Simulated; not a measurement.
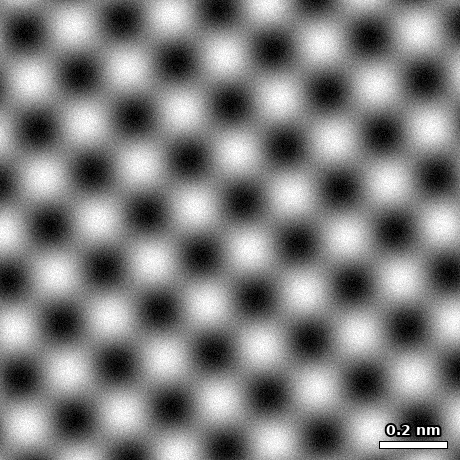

HRTEM-like image of Ge (Fm-3m, No. 225) along [001]. Simulated in the weak-phase-object approximation with neutral-atom potentials: 300 kV, Cs = 0.60 mm, defocus −412 Å (negative is underfocus), defocus spread 30 Å, aperture 0.58 1/Å. Shot noise was added. Model: the end point of a relaxation with the program, DFT, PBEsol, plane waves (420 eV) with PAW, scalar-relativistic; the starting structure was generated, so it need not be a known form of this composition.

Q: Do the atom columns appear dark or bright, and why?

A: Dark. With positive Cs and underfocus sin χ is negative over the pass band, so the strongest columns (Ge) come out darker than the background.

Q: What point resolution do these settings give, and which lattice spacings pass?

A: About 1.7 Å (0.66 |Cs|^(1/4) λ^(3/4) with λ = 0.0197 Å). The spacings that carry visible contrast are {200} at 2.10 Å.

Time and hardware: the PBEsol relaxation behind this took 2.9 s of wall time on 2 threads of Arm Neoverse V2. The host was shared with other jobs. The program was a development build.
